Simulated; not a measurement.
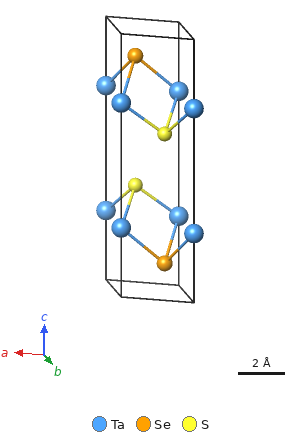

Normal modes of crystalline TaSeS (a generated structure), space group P-3m1 (No. 164), at the zone centre. Style: ball-and-stick. Shown: the cell of the calculation, from a free direction.

Theory: DFT PBE+D3(BJ), scalar-relativistic, plane waves, PAW. (plane-wave cutoff 420 eV; k-point mesh 12 × 12 × 4; occupations fermi dirac; smearing width 0.15 eV; no spin polarisation)

The frequencies depend somewhat on the k-mesh and the smearing.

Give the spectrum at this point.

The calculation's cell holds 6 atoms, so there are 15 optical modes, in 10 levels. The optical modes span 3E_g + 3A₁g + 2E_u + 2A₂u. No level is unstable.

```
level  symmetry  frequency (cm⁻¹)         activity
    1       E_g                29     Raman-active
    2       A₁g                49     Raman-active
    3       E_g               147     Raman-active
    4       E_u               149  infrared-active
    5       E_g               243     Raman-active
    6       E_u               243  infrared-active
    7       A₂u               246  infrared-active
    8       A₁g               253     Raman-active
    9       A₂u               354  infrared-active
   10       A₁g               365     Raman-active
```

In this calculation the crystal has no gap, so free carriers would screen its infrared response.

The displacement patterns (one member of each degenerate set), 6 of the levels:

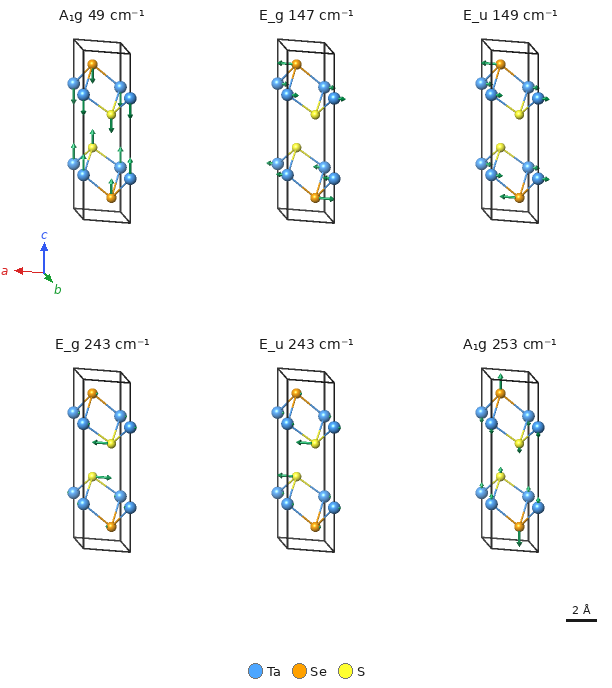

Run time: the PBE+D3(BJ) phonon run behind this took 12 min (wall time) on 4 threads of Arm Neoverse V1, with a peak memory of 3.6 GiB. Command: `dft run input.yaml --threads 4 --pin off --max-ram 8192MiB --backend cpu --events-out ev --progress --plain --runs-dir out`. The host was shared, so the time is rough. The program was a development build.
